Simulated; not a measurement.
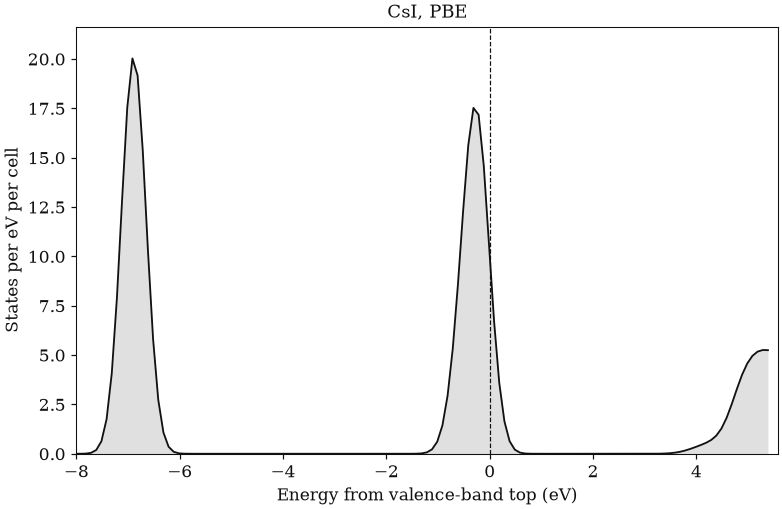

Density of states. Energies are counted from the top of the valence band. The DOS curve is built from the levels of the k mesh with Gaussians 0.55 eV wide, which also blur the band edges; ripples of that width can come from the mesh.

System: CsI (wurtzite type before relaxing), space group P6_3/mmc (No. 194), 4 atoms in the cell, relaxed with r2SCAN.

```
Cs I
1.0
     6.63373    0.00000    0.00000
    -3.31686    5.74497    0.00000
     0.00000    0.00000    7.72792
Cs I
2 2
Cartesian
  0.0000 3.8300 -0.4828
  3.3169 1.9150 3.3812
  0.0000 3.8300 3.3808
  3.3169 1.9150 7.2447
```

Computed with an electronic-structure code: PBE, built-in PAW set, no spin polarisation, no spin-orbit coupling, 6×6×4 k mesh, 420 eV cutoff.

Metal or insulator, going by the density of states?

There is a gap; over the k points computed it is 3.74 eV (direct to within 0.02 eV).

Spin-orbit coupling is left out, which matters for Cs and I. LDA, GGA and most meta-GGA functionals understate gaps. The usual form of CsI is CsCl-type.

Timing: the PBE band structure behind this (4 atoms in its input) took 30 s of wall time on 2 threads of Arm Neoverse V1, with a peak memory of 0.79 GiB. The host was shared with other jobs. The program was a development build.
